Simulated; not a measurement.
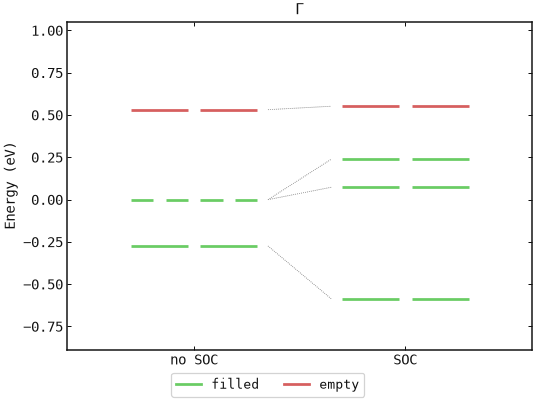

Levels at Γ, each bar one state with spin counted. Zero is the valence top without spin-orbit coupling, and the two sets are aligned on the mean of the six top valence states at Γ.

System: GaSb (zincblende type before straining), space group R3m (No. 160), 2 atoms in the primitive cell, relaxed with r2SCAN, then under −2 % epitaxial 111 strain; a = 4.249 Å, c = 10.721 Å (hexagonal axes). Run without spin-orbit coupling: r2SCAN, built-in PAW set, 8×8×8 k mesh, 500 eV cutoff, Fermi-Dirac smearing of 0.02 eV. Run with it: r2SCAN, built-in PAW set, 8×8×8 k mesh, 500 eV cutoff, Fermi-Dirac smearing of 0.02 eV. Neither carries moments.

> How does spin-orbit coupling change the valence top at Γ?

Without it a twofold level lies 0.274 eV above a single one. The coupling mixes them into three pairs, the lower two 0.166 and 0.826 eV under the top one.

> What happens to the direct gaps?

The vertical gap goes from 0.53 to 0.31 eV at Γ.

> And the smallest gap over all k points computed?

It narrows from 0.53 eV (valence top at Γ, conduction bottom at Γ) to 0.31 eV.

The PAW data sets were made with another functional. LDA, GGA and most meta-GGA functionals understate gaps.

Time and hardware: of two timed runs behind this (inputs of 2 atoms), the shorter took 7.3 s of wall time and the longer 11 s, on 2 threads of AMD EPYC 7R13 (Zen 3), plus one NVIDIA H100 GPU for one of the runs. Among them: r2SCAN single point, 7.3 s on 2 threads. The hosts were shared with other jobs. The program was a development build.
